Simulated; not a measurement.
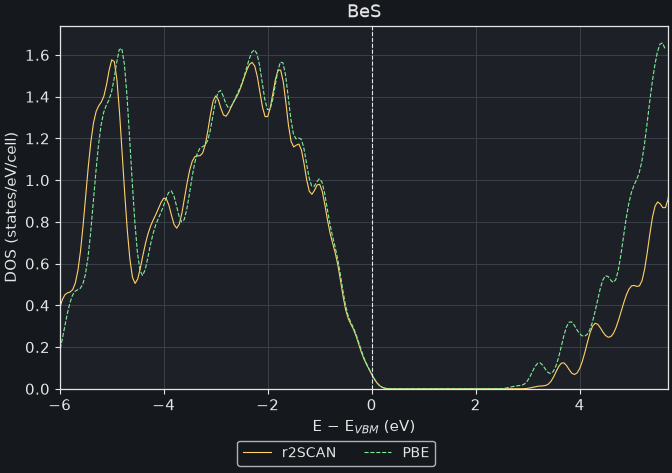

Total densities of states of BeS, space group I-4m2, 2 atoms in the cell, zincblende type, epitaxial (xy) strain −3.2%, by two methods on the same cell. The curves are built from the levels of the k mesh with Gaussians 0.3 eV wide, which also blur the band edges. Each is counted from its own valence-band top.

### How do the methods compare?

r2SCAN gives a gap of 3.23 eV and PBE gives a gap of 2.79 eV. In the window shown, the tallest filled peak lies at −5.0 eV in r2SCAN and −4.8 eV in PBE.

Settings. r2SCAN: DFT, r2SCAN, plane waves, PAW, no spin polarisation, 10×10×10 k mesh, 500 eV cutoff. PBE: DFT, PBE, plane waves, PAW, no spin polarisation, 10×10×10 k mesh, 420 eV cutoff, Fermi-Dirac smearing of 0.02 eV.

Time and hardware: of two timed runs behind this (inputs of 2 atoms), the shorter took 1.3 s of wall time and the longer 2.5 s, on 4 threads of Intel Xeon Platinum 8488C (Sapphire Rapids). The hosts were shared with other jobs. The program was a development build.
